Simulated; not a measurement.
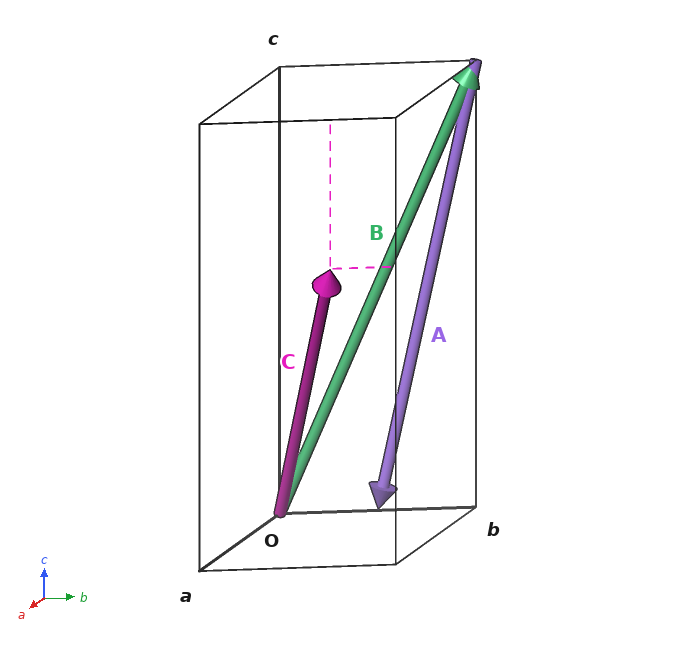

Crystal: FeN, coordinates from a relaxation with DFT, PAW plane waves, pbe+U; the starting structure was generated, so it need not be a known form of this composition. Each arrow starts at a corner of the unit cell and ends on its surface; where a tip isn't a corner, dashed lines run from it parallel to the axes. The drawing is computed from the coordinates (standard cell, symmetry found to 0.002 Å).

a = 3.035 Å, b = 3.035 Å, c = 7.246 Å, α = 90.00°, β = 90.00°, γ = 120.00°.

Index the directions.

Arrow A runs from (0, 1, 1) to (0, 1/2, 0), so [0 −1 −2], in four indices [1 −2 1 −6]; Arrow B runs from (0, 0, 0) to (0, 1, 1), so [0 1 1], in four indices [−1 2 −1 3]; Arrow C runs from (0, 0, 0) to (1, 2/3, 2/3), so [3 2 2], in four indices [4 1 −5 6].

How long is the vector ua + vb + wc in each case, and what angles do the directions make?

A 14.806 Å; B 7.856 Å; C 16.567 Å. A–B: 169.1°. A–C: 151.0°. B–C: 32.6°.

The run behind this (2 atoms in its input) took 1.8 min (wall time) on 2 threads of AMD EPYC 9R45 (Zen 5). Command: `dft run input.yaml --threads 2 --pin off --max-ram 4096MiB --backend cpu --events-out ev --progress --plain --runs-dir out`. The host was shared, and the program was a development build.
